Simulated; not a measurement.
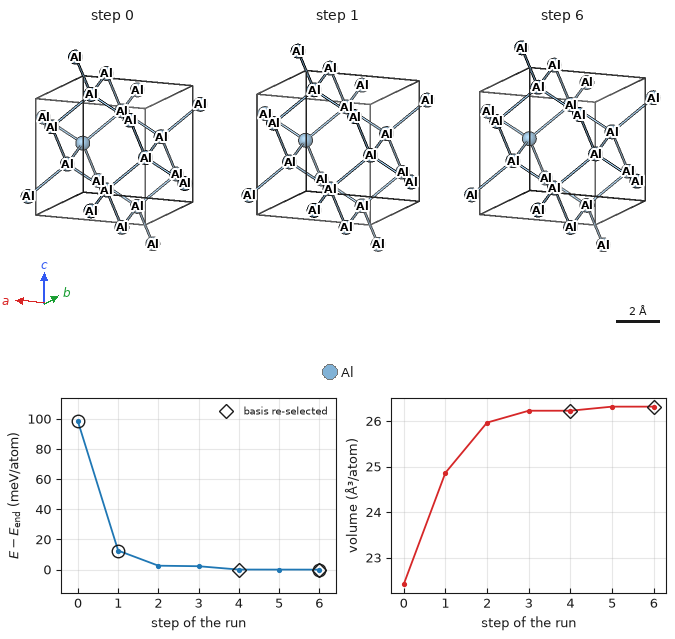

Frames of a relaxation of a crystal of Al (a generated structure, set up in Fd-3m), marked on the history of the run. Style: ball-and-stick. Shown: the conventional cell (4 times the calculation's cell), from a free direction. Lengths and directions refer to the drawn axes.

Phase: diamond.

Method: DFT, LDA (PW92), plane waves (420 eV) with PAW, scalar-relativistic. (plane-wave cutoff 420 eV; k-point mesh 10 × 10 × 10; occupations fermi dirac; smearing width 0.1 eV; no spin polarisation; cell and atoms relaxed; force threshold 0.01 eV/Å; at most 60 steps)

What happens along the run?

The atoms keep their places relative to the cell (all moves are under 0.005 Å). Cell: a = b = c 5.639 → 5.949 Å (+5.5 %). Volume +17.4 %. Among the contacts that change: Al–Al 2.442 → 2.576 Å. The space group stays Fd-3m (No. 227). The energy falls by 98.3 meV per atom in 4 accepted moves (6 points after the start). All forces vanish by symmetry, so only the cell relaxes. The pressure goes from 9.22 to 0.01 GPa. At 2 points the geometry stayed and the basis and grid were re-selected for the new cell (energy shift of 2.2 meV per atom at most each time). The program noted that a PAW file was made for another functional than the run's. Energy changes below include the shifts from bases selected anew. From step 0 to 1: volume +10.9 %, energy −85.7 meV per atom. From step 1 to 6: volume +5.9 %, energy −12.6 meV per atom.

```json
{"step": "0", "E − E(0), meV/atom": "0.00", "pressure, GPa": "9.22", "volume, Å³/atom": "22.413", "note": ""}
{"step": "1", "E − E(0), meV/atom": "-85.65", "pressure, GPa": "2.58", "volume, Å³/atom": "24.862", "note": ""}
{"step": "2", "E − E(0), meV/atom": "-95.67", "pressure, GPa": "0.47", "volume, Å³/atom": "25.966", "note": ""}
{"step": "3", "E − E(0), meV/atom": "-96.02", "pressure, GPa": "0.04", "volume, Å³/atom": "26.227", "note": ""}
{"step": "4", "E − E(0), meV/atom": "-98.23", "pressure, GPa": "0.15", "volume, Å³/atom": "26.227", "note": "same geometry, new basis"}
{"step": "5", "E − E(0), meV/atom": "-98.26", "pressure, GPa": "0.01", "volume, Å³/atom": "26.317", "note": ""}
{"step": "6", "E − E(0), meV/atom": "-98.28", "pressure, GPa": "0.01", "volume, Å³/atom": "26.317", "note": "same geometry, new basis"}
```

Cost: the run behind this (2 atoms in its input) took 2.7 s of wall time on 2 threads (processor not recorded). The program was a development build.
